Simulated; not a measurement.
**The perfect armchair BP nanoribbon (N = 4, H edges)**

Wanted: the relaxed geometry and the bands of the armchair BP nanoribbon (N = 4, H edges).

Program: an electronic-structure code. Level of theory: DFT PBE, plane waves, PAW; relaxation of a wire's period, in the first sound run; inputs show where later runs differ. Results are calculated unless marked as measured.

### 1. The structure

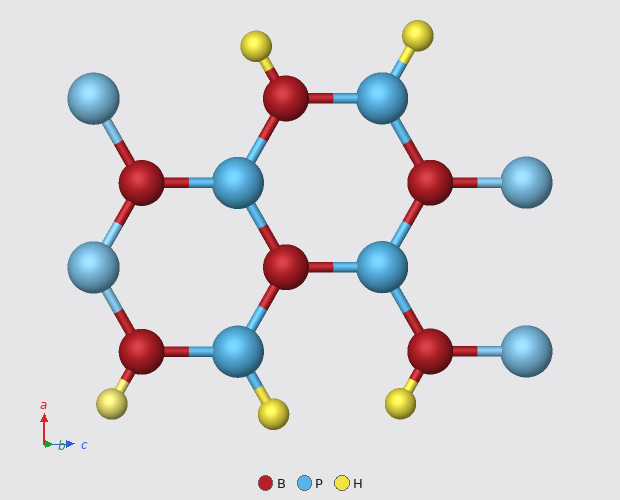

Start, viewed from the side, with the c axis across the page; boron red, phosphorus blue, hydrogen yellow. Some periodic images of atoms are drawn too.

The cell holds 12 atoms: 4 B, 4 P and 4 H. Its edges and angles: a = 14.223 Å, b = 7.000 Å, c = 5.580 Å, α = 90.0°, β = 90.0°, γ = 90.0°. Vacuum lies along a and b. The structure's axis is c.

### 2. Relaxing the period

Band widths follow the bond lengths, so the wire is relaxed first. The atoms and the third cell vector are free; the box across stays fixed as vacuum. A Fermi-Dirac smearing is set since the result may be a metal. The pressure printed is a third of the stress's trace over the whole box, vacuum included; only the stress along the axis is relaxed.

File input.yaml:

```yaml
crystal:
  lattice:
    - [14.223, 0.0, 0.0]
    - [0.0, 7.0, 0.0]
    - [0.0, 0.0, 5.58]
  atoms:
    - { symbol: B, position: [0.330107225, 0.5, 0.0] }
    - { symbol: B, position: [0.556614607, 0.5, 0.0] }
    - { symbol: P, position: [0.330107225, 0.5, 0.333333333] }
    - { symbol: P, position: [0.556614607, 0.5, 0.333333333] }
    - { symbol: H, position: [0.739890742, 0.5, 0.396953405] }
    - { symbol: H, position: [0.246080292, 0.5, 0.456989247] }
    - { symbol: B, position: [0.443360916, 0.5, 0.5] }
    - { symbol: B, position: [0.669868299, 0.5, 0.5] }
    - { symbol: P, position: [0.443360916, 0.5, 0.833333333] }
    - { symbol: P, position: [0.669868299, 0.5, 0.833333333] }
    - { symbol: H, position: [0.260084781, 0.5, 0.896953405] }
    - { symbol: H, position: [0.753895231, 0.5, 0.956989247] }
kpoints:
  mp_grid: { grid: [1, 1, 15] }
scf:
  occupations: { method: fermi_dirac, width: 0.05 }
hamiltonian:
  xc: pbe
relax:
  cell: { fix: [a, b, alpha, beta, gamma] }
  max_steps: 45
  f_tol: 0.03
```

Run with:

```
dft run input.yaml --threads 4 --pin off --max-ram 16384MiB --backend cpu --events-out ev --progress --plain --runs-dir out
```

Numbers of over 12 decimals in the logs are rounded to 6 here.

The log of the run:

```text
Engine: dft, aarch64-unknown-linux-gnu
Pseudopotentials: kind: paw
Pseudopotential: B, paw, valence charge 3, recommended cutoff 420 eV (normal), B.paw
Pseudopotential: P, paw, valence charge 5, recommended cutoff 420 eV (normal), P.paw
Pseudopotential: H, paw, valence charge 1, recommended cutoff 420 eV (normal), H.paw
Functional definition: PBE
  parameter kappa = 0.804
  parameter beta = 0.066725
  exchange = pbe_x(kappa = kappa, mu = beta*pi^2/3)
  correlation = pbe_c(beta = beta)
Crystal: 12 atoms, lattice volume = 555.550 Å³
Basis set: ecut = 420 eV, 10871 PW (Γ), exchange–correlation on 192×96×80 points (8 copies of the dense FFT grid, shifted against one another)
Bands: 30, of which v1, the nominal top of the filled ones, is band 18 counted from 1 (17 counted from 0)
Symmetry: 4 space group operations
Space group: Pmc21 (ITA 26), of the structure as read, at distance tolerance 8.2e-5 Å
k-points: 8 of 15 (time reversal used)
Non-local potential: B, projectors of the file, l = 0: 2, l = 1: 2, l = 2: 1
Non-local potential: P, projectors of the file, l = 0: 2, l = 1: 2, l = 2: 2
Non-local potential: H, projectors of the file, l = 0: 2, l = 1: 1
PAW form: soft (Blöchl's): semilocal exchange-correlation on the pseudo side does not see the compensation charge
PAW one-centre angular grid: B, 110 points (default); XC on 64 Gauss nodes
PAW one-centre angular grid: P, 110 points (default); XC on 64 Gauss nodes
PAW one-centre angular grid: H, 110 points (default); XC on 64 Gauss nodes
Initial density: superposition of atomic densities (neutral atoms: chi_scale 0, normalization atom), corrected by the library's trained network
Initial wavefunctions: pseudopotential atomic-orbital guess
Functional: x = pbe(κ = 0.804, μ = 0.219515), c = pbe(β = 0.066725)
SCF iter   1: F=—  HF=-3709.204382 eV  |F-HF|=—  |Δ(HF+E_count)|=         —  Δρ=1.54e-3  dr2=2.83e-2  ethr=1.77e-3  ⟨swp⟩=8.9  Hψ=1591  notcnv=0  defer=13
preconditioner: auto → Resta (q_TF=auto, 1.729 Å⁻¹)  ε∞=1.9  [insulator: Δε(μ)=1.730 eV  Ē_g=9.883 eV  σ=0.050 eV  W_gap=1.00  n_scr=50 (ndim 8)  ℏωp=9.5 eV  f_vac=0.605  D(μ)=0.00/eV (n_scr^D=0)  ε∞_Penn≈1.9  vacuum switching on, ρ_ref=7.1e-3 e/Å³]
SCF iter   2: F=—  HF=-3709.213096 eV  |F-HF|=—  |Δ(HF+E_count)|=   8.71e-3  Δρ=7.51e-4  dr2=5.14e-3  ethr=7.85e-5  ⟨swp⟩=3.5  Hψ=480  notcnv=0  defer=34
SCF iter   3: F=—  HF=-3709.216334 eV  |F-HF|=—  |Δ(HF+E_count)|=   3.24e-3  Δρ=3.35e-4  dr2=1.37e-3  ethr=1.43e-5  ⟨swp⟩=2.6  Hψ=390  notcnv=0  defer=34
SCF iter   4: F=—  HF=-3709.217573 eV  |F-HF|=—  |Δ(HF+E_count)|=   1.24e-3  Δρ=9.99e-5  dr2=1.29e-4  ethr=3.82e-6  ⟨swp⟩=3.4  Hψ=417  notcnv=0  defer=34
SCF iter   5: F=—  HF=-3709.217565 eV  |F-HF|=—  |Δ(HF+E_count)|=   8.54e-6  Δρ=3.55e-5  dr2=1.09e-5  ethr=3.58e-7  ⟨swp⟩=2.2  Hψ=335  notcnv=0  defer=34
SCF iter   6: F=—  HF=-3709.217560 eV  |F-HF|=—  |Δ(HF+E_count)|=   4.75e-6  Δρ=1.03e-5  dr2=6.62e-7  ethr=3.04e-8  ⟨swp⟩=2.1  Hψ=360  notcnv=0  defer=34
SCF iter   7: F=-3709.217562 eV  HF=-3709.217561 eV  |F-HF|=2.67e-7  |Δ(HF+E_count)|=   1.63e-6  Δρ=3.27e-6  dr2=5.37e-8  ethr=2.78e-10  ⟨swp⟩=6.0  Hψ=889  notcnv=0
SCF 1 converged in 7 iterations: F = -3709.217562 eV  dr2 = 5.37e-8
  greatest PAW one-centre occupation: 0.775 electrons in one spin orbital (limit 2), on the P atom at site 8 (counted from 0), in its partial waves of l = 0
relax step   1: F+E_penalty+E_count = -3709.21756168 eV  Δ(F+E_penalty+E_count) = +0.000e0 eV  max|allowed force component| = 1.378e0 eV/Å  Δτ_max = 0.0000 Å  P = +0.067 GPa  Ω = 555.550 Å³  fix = [a, b, alpha, beta, gamma]  reactions: a +0.278, b +0.259 GPa  (7 SCF iters, dr2 threshold 1.00e-7 eV, accepted)
Crystal: 12 atoms, lattice volume = 558.580 Å³
Basis set: ecut = 420 eV, 10951 PW (Γ), exchange–correlation on 192×96×80 points (8 copies of the dense FFT grid, shifted against one another)
Initial density: handed on by an earlier stage of this run
Initial wavefunctions: those handed on with the density
iter 1 solved again at ethr=1.15e-4 eV; its pass at ethr=3.10e-3 eV (dr2=4.14e-2 eV) is discarded
SCF iter   1: F=—  HF=-3709.378478 eV  |F-HF|=—  |Δ(HF+E_count)|=         —  Δρ=3.72e-3  dr2=4.14e-2  ethr=1.15e-4  ⟨swp⟩=4.8  Hψ=1526  notcnv=0
preconditioner: auto → Resta (q_TF=auto, 1.728 Å⁻¹)  ε∞=1.9  [insulator: Δε(μ)=1.709 eV  Ē_g=9.911 eV  σ=0.050 eV  W_gap=1.00  n_scr=50 (ndim 8)  ℏωp=9.4 eV  f_vac=0.603  D(μ)=0.00/eV (n_scr^D=0)  ε∞_Penn≈1.9  vacuum switching on, ρ_ref=7.1e-3 e/Å³]
SCF iter   2: F=—  HF=-3709.371479 eV  |F-HF|=—  |Δ(HF+E_count)|=   7.00e-3  Δρ=1.73e-3  dr2=8.40e-3  ethr=1.15e-4  ⟨swp⟩=1.1  Hψ=241  notcnv=0
SCF iter   3: F=—  HF=-3709.370593 eV  |F-HF|=—  |Δ(HF+E_count)|=   8.86e-4  Δρ=2.09e-4  dr2=2.64e-4  ethr=2.33e-5  ⟨swp⟩=3.0  Hψ=402  notcnv=0
SCF iter   4: F=—  HF=-3709.370545 eV  |F-HF|=—  |Δ(HF+E_count)|=   4.85e-5  Δρ=6.96e-5  dr2=4.65e-5  ethr=7.34e-7  ⟨swp⟩=2.0  Hψ=335  notcnv=0
SCF iter   5: F=—  HF=-3709.370542 eV  |F-HF|=—  |Δ(HF+E_count)|=   2.92e-6  Δρ=2.02e-5  dr2=6.63e-6  ethr=1.29e-7  ⟨swp⟩=2.4  Hψ=358  notcnv=0
SCF iter   6: F=-3709.370541 eV  HF=-3709.370541 eV  |F-HF|=2.48e-8  |Δ(HF+E_count)|=   8.07e-7  Δρ=6.96e-6  dr2=3.49e-7  ethr=3.33e-9  ⟨swp⟩=6.0  Hψ=833  notcnv=0
SCF 2 converged in 6 iterations: F = -3709.370541 eV  dr2 = 3.49e-7
relax step   2: F+E_penalty+E_count = -3709.37054104 eV  Δ(F+E_penalty+E_count) = -1.530e-1 eV  max|allowed force component| = 5.713e-1 eV/Å  Δτ_max = 0.0633 Å  P = +0.015 GPa  Ω = 558.580 Å³  energy of the carried Pulay correction = -6.669e-4 eV  fix = [a, b, alpha, beta, gamma]  reactions: a +0.181, b +0.252 GPa  (6 SCF iters, dr2 threshold 1.20e-6 eV, accepted)
Crystal: 12 atoms, lattice volume = 557.851 Å³
Basis set: ecut = 420 eV, 10927 PW (Γ), exchange–correlation on 192×96×80 points (8 copies of the dense FFT grid, shifted against one another)
iter 1 solved again at ethr=3.13e-5 eV; its pass at ethr=3.10e-3 eV (dr2=1.13e-2 eV) is discarded
SCF iter   1: F=—  HF=-3709.396297 eV  |F-HF|=—  |Δ(HF+E_count)|=         —  Δρ=1.75e-3  dr2=1.34e-2  ethr=3.13e-5  ⟨swp⟩=3.8  Hψ=1389  notcnv=0
preconditioner: auto → Resta (q_TF=auto, 1.728 Å⁻¹)  ε∞=1.9  [insulator: Δε(μ)=1.713 eV  Ē_g=9.930 eV  σ=0.050 eV  W_gap=1.00  n_scr=50 (ndim 8)  ℏωp=9.4 eV  f_vac=0.602  D(μ)=0.00/eV (n_scr^D=0)  ε∞_Penn≈1.9  vacuum switching on, ρ_ref=7.2e-3 e/Å³]
SCF iter   2: F=—  HF=-3709.393209 eV  |F-HF|=—  |Δ(HF+E_count)|=   3.09e-3  Δρ=7.21e-4  dr2=1.52e-3  ethr=3.13e-5  ⟨swp⟩=2.6  Hψ=363  notcnv=0
SCF iter   3: F=—  HF=-3709.393043 eV  |F-HF|=—  |Δ(HF+E_count)|=   1.66e-4  Δρ=2.43e-4  dr2=2.35e-4  ethr=4.23e-6  ⟨swp⟩=2.5  Hψ=333  notcnv=0
SCF iter   4: F=—  HF=-3709.393002 eV  |F-HF|=—  |Δ(HF+E_count)|=   4.12e-5  Δρ=5.64e-5  dr2=2.48e-5  ethr=6.54e-7  ⟨swp⟩=2.5  Hψ=379  notcnv=0
SCF iter   5: F=—  HF=-3709.393000 eV  |F-HF|=—  |Δ(HF+E_count)|=   2.22e-6  Δρ=1.75e-5  dr2=1.96e-6  ethr=6.89e-8  ⟨swp⟩=2.9  Hψ=388  notcnv=0
SCF iter   6: F=-3709.393000 eV  HF=-3709.393000 eV  |F-HF|=6.63e-8  |Δ(HF+E_count)|=   2.20e-7  Δρ=5.63e-6  dr2=2.70e-7  ethr=3.33e-9  ⟨swp⟩=5.4  Hψ=770  notcnv=0
SCF 3 converged in 6 iterations: F = -3709.393000 eV  dr2 = 2.70e-7
relax step   3: F+E_penalty+E_count = -3709.39299986 eV  Δ(F+E_penalty+E_count) = -2.246e-2 eV  max|allowed force component| = 2.721e-2 eV/Å  Δτ_max = 0.0281 Å  P = +0.077 GPa  Ω = 557.851 Å³  energy of the carried Pulay correction = -5.068e-4 eV  fix = [a, b, alpha, beta, gamma]  reactions: a -0.011, b +0.250 GPa  (6 SCF iters, dr2 threshold 1.20e-6 eV, accepted)
Initial wavefunctions: pseudopotential atomic-orbital guess (no wavefunctions were taken with the density)
iter 1 solved again at ethr=9.68e-7 eV; its pass at ethr=3.10e-3 eV (dr2=3.49e-4 eV) is discarded
SCF iter   1: F=—  HF=-3709.393052 eV  |F-HF|=—  |Δ(HF+E_count)|=         —  Δρ=2.27e-5  dr2=3.54e-7  ethr=9.68e-7  ⟨swp⟩=5.1  Hψ=2401  notcnv=0
eigensolver tolerance schedule: the retry pair's looser diagonalisation over-reported the residual by 983.74 of it (diagonalisation noise at 0.44 of the residual, at the tolerance the schedule requests for it); recorded, not acted on — ethr = c·dr2/N_el stays at c = 1.0e-1
preconditioner: auto → Resta (q_TF=auto, 1.728 Å⁻¹)  ε∞=1.9  [insulator: Δε(μ)=1.713 eV  Ē_g=9.928 eV  σ=0.050 eV  W_gap=1.00  n_scr=50 (ndim 8)  ℏωp=9.4 eV  f_vac=0.601  D(μ)=0.00/eV (n_scr^D=0)  ε∞_Penn≈1.9  vacuum switching on, ρ_ref=7.1e-3 e/Å³]
SCF iter   2: F=—  HF=-3709.393327 eV  |F-HF|=—  |Δ(HF+E_count)|=   2.75e-4  Δρ=1.15e-5  dr2=6.91e-8  ethr=9.83e-10  ⟨swp⟩=3.2  Hψ=468  notcnv=0
SCF iter   3: F=—  HF=-3709.393446 eV  |F-HF|=—  |Δ(HF+E_count)|=   1.19e-4  Δρ=4.99e-6  dr2=1.60e-8  ethr=1.92e-10  ⟨swp⟩=2.0  Hψ=384  notcnv=0
SCF iter   4: F=—  HF=-3709.393489 eV  |F-HF|=—  |Δ(HF+E_count)|=   4.33e-5  Δρ=3.75e-7  dr2=2.17e-9  ethr=4.45e-11  ⟨swp⟩=2.6  Hψ=410  notcnv=0
SCF iter   5: F=—  HF=-3709.393489 eV  |F-HF|=—  |Δ(HF+E_count)|=   1.17e-7  Δρ=2.18e-7  dr2=1.39e-10  ethr=6.02e-12  ⟨swp⟩=2.0  Hψ=384  notcnv=0
SCF iter   6: F=-3709.393489 eV  HF=-3709.393489 eV  |F-HF|=6.25e-8  |Δ(HF+E_count)|=   1.32e-7  Δρ=6.12e-8  dr2=1.17e-11  ethr=1.00e-12  ⟨swp⟩=6.0  Hψ=845  notcnv=0
SCF 4 converged in 6 iterations: F = -3709.393489 eV  dr2 = 1.17e-11
relax step   4: F+E_penalty+E_count = -3709.39348916 eV  Δ(F+E_penalty+E_count) = -4.893e-4 eV  max|allowed force component| = 2.710e-2 eV/Å  Δτ_max = 0.0000 Å  P = +0.077 GPa  Ω = 557.851 Å³  fix = [a, b, alpha, beta, gamma]  reactions: a -0.011, b +0.248 GPa  stress off target by 6.39e-3 GPa on what of the cell is left free  SCF on the basis re-selected at this cell (its energy is not comparable with the rows above)  (6 SCF iters)
basis re-selected at this cell: Δ(F+E_penalty+E_count) = -4.893e-4 eV, ΔP = +0.000 GPa vs the last step (what re-selecting the basis moved, of the pressure what is left beyond the Pulay correction that the steps carried, after the strain that the cell walked since its last selection, with what the two solves' SCF thresholds leave and, on support functions, any second-order correction that the steps lacked; it is no m [...]
SCF converged after 6 iterations
Free energy (F): -3709.393489 eV
Harris-Foulkes:  -3709.393489 eV  (|F-HF|=6.25e-8)
Internal energy: -3709.393489 eV  (E = F + TS)
E sigma→0 (E₀):  -3709.393489 eV
Entropy (-TS):   -0.000000 eV (-0.000 meV/atom)
Fermi energy:    -1.874627 eV
--- Per-component energies (eV) ---
  E_band       = -296.498546
  E_kinetic    = 526.097391
  E_local      = -3633.396734  (includes V_loc(G=0)·N_el)
  E_nonlocal   = 190.814966
  E_hartree    = 1549.857626
  E_xc         = -406.367227
  E_vxc        = -435.664124  (∫ρ·V_xc dr)
  E_paw        = -2594.616730  (= ΣΔE_a)
  E_vpaw       = -44.060237  (= ΣTr[D̂ρ^β])
  E_aug_tail   = -0.005033  (compensation charges beyond the density's cutoff)
  E_ewald      = 658.222251
  E_smearing   = -0.000000  (= −TS)
  E_closure    = -0.000000  (closes the sum)
  Σ components = -3709.393489   (vs F -3709.393489, Δ=0.00e0)
--- Forces (eV/Å), atoms counted from 1 ---
  atom   1  B      0.02709978     0.00000000     0.00957458
  atom   2  B     -0.01531116     0.00000000    -0.01401799
  atom   3  P      0.01073587     0.00000000    -0.00270161
  atom   4  P      0.00380825     0.00000000     0.00067687
  atom   5  H      0.01928325     0.00000000    -0.00605171
  atom   6  H     -0.00384836     0.00000000     0.01251734
  atom   7  B      0.01531116     0.00000000    -0.01401799
  atom   8  B     -0.02709978     0.00000000     0.00957458
  atom   9  P     -0.00380825     0.00000000     0.00067687
  atom  10  P     -0.01073587     0.00000000    -0.00270161
  atom  11  H     -0.01928325     0.00000000    -0.00605171
  atom  12  H      0.00384836     0.00000000     0.01251734
  max |Σ_I F_I| component: 5.05e-6 eV/Å
--- Stress (GPa, compression-positive) ---
       -0.011221       0.000000       0.000000
        0.000000       0.248198       0.000000
        0.000000       0.000000      -0.006390
  P = ⅓ Tr σ = 0.0769 GPa (0.769 kbar)
--- Relaxed structure (3 steps of the walk, 3 accepted, 1 SCFs on fresh bases) ---
  F+E_penalty+E_count = -3709.39348916 eV   max|allowed force component| = 2.710e-2 eV/Å   (the final SCF, on the basis selected at the relaxed cell)
  cell:  # Å, volume = 557.8513 Å³
    - [14.223, 0.0, 0.0]
    - [0.0, 7.0, 0.0]
    - [0.0, 0.0, 5.603110]
  atoms:
    - { symbol: B, position: [0.330137, 0.5, 0.0021667] }
    - { symbol: B, position: [0.555865, 0.5, 0.00429195] }
    - { symbol: P, position: [0.335077, 0.5, 0.325443] }
    - { symbol: P, position: [0.556849, 0.5, 0.337344] }
    - { symbol: H, position: [0.743589, 0.5, 0.400181] }
    - { symbol: H, position: [0.249259, 0.5, 0.451182] }
    - { symbol: B, position: [0.444110, 0.5, 0.504292] }
    - { symbol: B, position: [0.669838, 0.5, 0.502167] }
    - { symbol: P, position: [0.443126, 0.5, 0.837344] }
    - { symbol: P, position: [0.664899, 0.5, 0.825443] }
    - { symbol: H, position: [0.256386, 0.5, 0.900181] }
    - { symbol: H, position: [0.750716, 0.5, 0.951182] }
```

Wall time 14 s (4 threads of Arm Neoverse V1, shared host); peak memory 0.78 GiB.

Step by step:

```
step  energy less that of the first step (eV)  largest force component (eV/Å)  pressure (GPa)  volume (Å³)
   1                                   0.0000                          1.3782            0.07       555.55
   2                                  -0.1530                          0.5713            0.01       558.58
   3                                  -0.1754                          0.0272            0.08       557.85
  4*                                  -0.1759                          0.0271            0.08       557.85
```

Relaxation steps marked * repeat the geometry before them on a plane-wave basis chosen anew for their cell, so energy and pressure can jump there.

The run keeps the 4 symmetry operations that it works with, so distortions that break them were not tested.

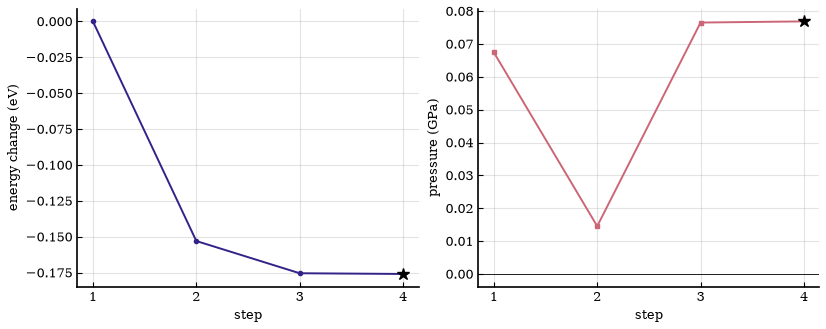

Energy and pressure along the relaxation. Stars mark steps on a basis chosen anew.

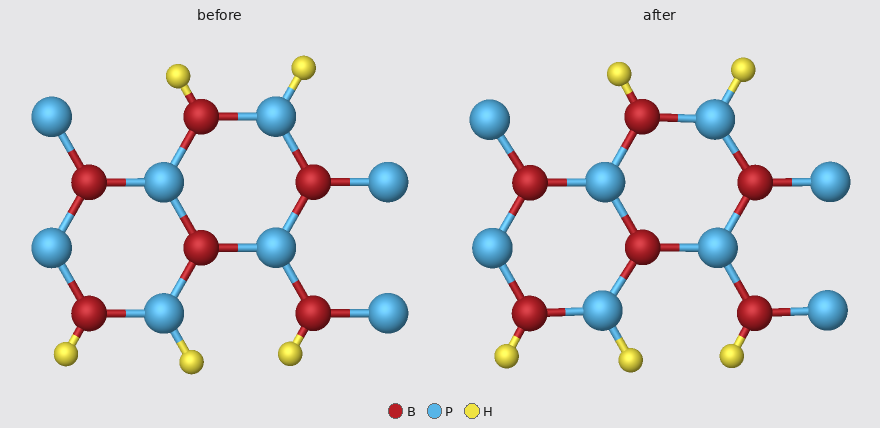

The structure before and after the relaxation, drawn at the same scale.

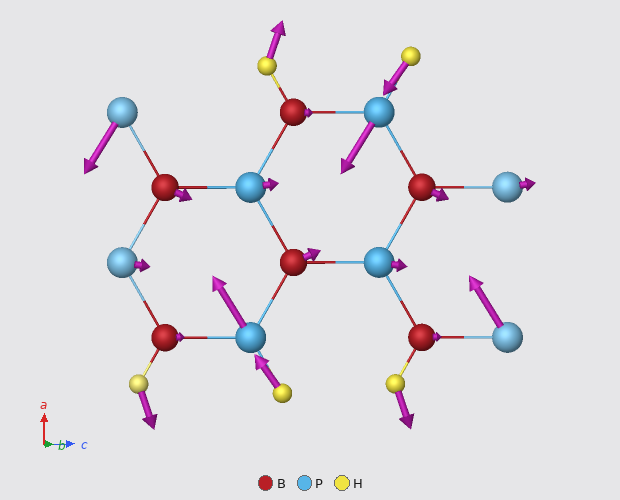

Displacements in the relaxation, exaggerated, measured against the changing cell; the longest in the cell stands for 0.08 Å. Some periodic images of atoms are drawn too.

```
cell as run  before  after  change
      c (Å)   5.580  5.603  +0.4 %
```

The atoms that moved most (Å, along periodic axes as changes of fractional coordinates times the final cell, across vacuum about the mean position):

```
atom      dx     dy      dz  length
 P10  -0.071  0.000  -0.044   0.083
  P3   0.071  0.000  -0.044   0.083
  H6   0.045  0.000  -0.033   0.056
 H12  -0.045  0.000  -0.033   0.056
  H5   0.053  0.000   0.018   0.056
 H11  -0.053  0.000   0.018   0.056
  B7   0.011  0.000   0.024   0.026
  B2  -0.011  0.000   0.024   0.026
```

This step gave:

* cell length along the wire: 5.603 Å

The cell's length comes to 5.603 Å with spin left out.

[end of part 1 of 3]

[Logs are printed without paths, hosts, clocks, repeated set-up lines and the standing remarks that a program may print on its own settings, such as how far it seeks lower states.]

[Hosts, paths, dates, database ids (printed as entryN), source tags and the programs' standing remarks are cut or masked in the printed files.]
